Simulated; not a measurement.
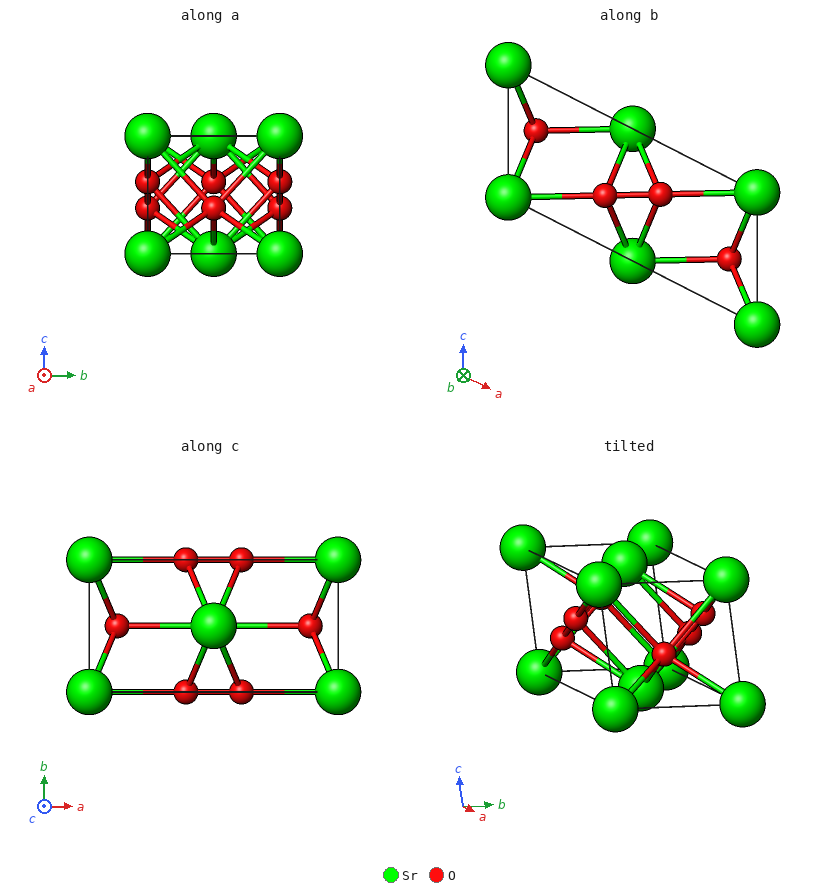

View along the a axis, along the b axis, along the c axis and slightly off an axis, drawn as a ball-and-stick model. The frame is the conventional unit cell; atoms at its boundary are shown with their periodic copies.

Lattice parameters: a = 7.4275 Å, b = 3.5143 Å, c = 3.5145 Å, α = 90.000°, β = 117.089°, γ = 90.000°.

### Turn the picture into a CIF in P1 with every atom of the cell, with free fractional coordinates to two decimals.

```cif
data_structure
_symmetry_space_group_name_H-M 'P 1'
_symmetry_Int_Tables_number 1
_cell_length_a 7.4275
_cell_length_b 3.5143
_cell_length_c 3.5145
_cell_angle_alpha 90.000
_cell_angle_beta 117.089
_cell_angle_gamma 90.000
_cell_volume 81.67
loop_
_atom_site_label
_atom_site_type_symbol
_atom_site_fract_x
_atom_site_fract_y
_atom_site_fract_z
_atom_site_occupancy
Sr1 Sr 0.00 0.00 0.00 1
O1 O 0.89 0.50 0.39 1
O2 O 0.61 0.00 0.61 1
Sr2 Sr 0.50 0.50 0.00 1
O3 O 0.39 0.00 0.39 1
O4 O 0.11 0.50 0.61 1
```

The cell started as a structure type known for this compound. The cell was then strained or its atoms displaced on purpose. It was the input of a calculation with the program.

The PBEsol single point behind this (3 atoms in its input) took 8 s on 4 threads of Arm Neoverse N1, with a peak memory of 0.52 GiB. The command was `dft run input.yaml --threads 4 --pin off --max-ram 4096MiB --backend cpu --events-out ev --progress --plain --runs-dir out`. The host was shared, so the time is rough. The program was a development build.
